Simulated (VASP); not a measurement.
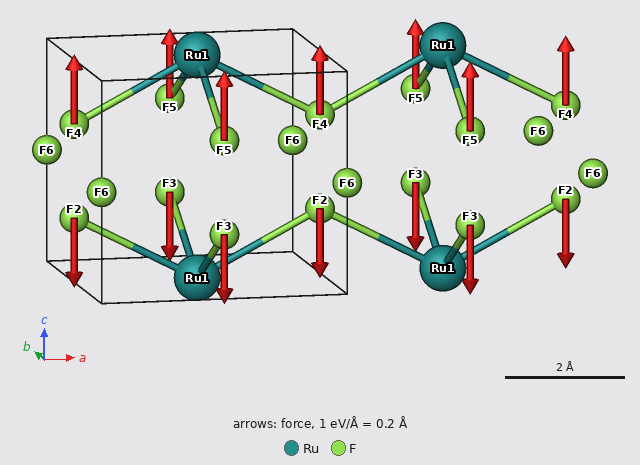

Starting geometry of crystalline RuF$_{5}$ (a generated structure, set up in P4/mmm) with the computed forces as red arrows. The picture is a ball-and-stick view of the cell of the calculation, repeated 2 × 1 × 1 with one cell outlined, seen slightly off an axis.

The run lets cell and atoms move.

All numbers below come from VASP 6.6.1, Kohn-Sham DFT of a periodic cell, PBE, VASP PAW PBE potentials, recommended.

Input
```
PREC = Normal
ENCUT = 520
EDIFF = 1E-4
ISMEAR = 0
SIGMA = 0.15
LREAL = False
LASPH = True
NELM = 60
ALGO = Fast
ISIF = 3
LWAVE = False
LCHARG = False
GGA = PE
IBRION = 2
NSW = 24
EDIFFG = -0.08
```

Run as
```bash
cat potpaw_PBE.64/Ru_pv/POTCAR potpaw_PBE.64/F/POTCAR > POTCAR
mpirun -np 1 vasp_std > vasp.out
```

> Is this structure relaxed? If not, where do the atoms go?

It isn't relaxed: the largest force vector, on F atoms, is 5.97 eV/Å. The atoms end up moving mostly along the starting forces (cosine between the two patterns 1.00). The largest moves relative to the cell, 0.33 Å, are those of F2, F3, F4 and F5. F3 goes along −c. Ru stays in place. Cell: a = b 4.235 → 3.502 Å (−17.3 %), c 3.805 → 4.885 Å (+28.4 %). Volume −12.2 %. Among the contacts that change: Ru1–F2 2.386 → 2.061 Å. Bond angles that change, for instance: Ru1–F3–Ru1 125.1° → 116.4°. The space group stays P4/mmm (No. 123). After 8 geometry steps the energy has fallen by 1106 meV per atom. The largest force component goes from 6 to 0.012 eV/Å. Pressure: 9.01 GPa at the start and −0.07 GPa at the end. The volume changes by over a tenth within one run on a fixed set of plane waves, so the end point should be relaxed again from the new cell. It ran on 1 thread of Intel(R) Xeon(R) Platinum 8488C (Sapphire Rapids), with other jobs on the host.

Time and hardware: the PBE cell relaxation behind this (6 atoms in its input) needed 86 s of wall time on one MPI rank of Intel Xeon Platinum 8488C (Sapphire Rapids). The machine was shared with other jobs.
